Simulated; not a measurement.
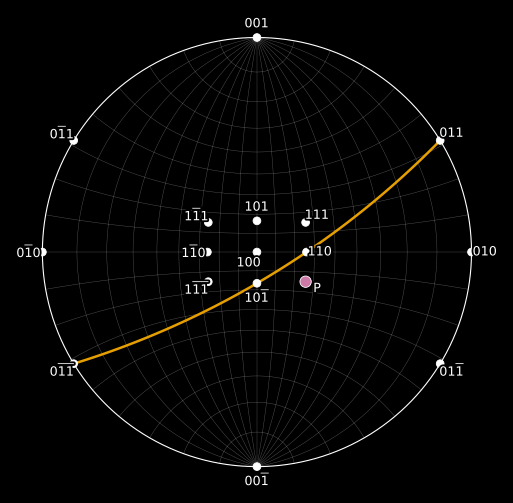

Stereographic projection of plane normals (upper hemisphere) centred on (1 0 0). Crystal: Cr, the geometry relaxed with the program, DFT, revPBE, plane waves (420 eV) with PAW, scalar-relativistic; the starting structure was generated, so it need not be a known form of this composition. All values are computed from the atomic coordinates in the standard setting (tolerance 0.002 Å).

a = 2.403 Å, b = 4.923 Å, c = 8.081 Å, α = 90.00°, β = 90.00°, γ = 90.00°.

Q: Index the pole marked P.

A: P is (1 1 −1), 29.7° from the centre.

Q: Which zone does the coloured great circle trace?

A: The zone [1 −1 1]: its poles satisfy h − k + l = 0.

Q: What is the angle between the normals of (1 1 −1) and (1 0 1), and what are their d_hkl = 1/|g|?

A: 40.7°; d = 2.086 Å and 2.303 Å.

Cost: the revPBE relaxation behind this (2 atoms in its input) took 12 min of wall time on 2 threads of Arm Neoverse V1, with a peak memory of 0.8 GiB. The host was shared, so the time is rough. The program was a development build.
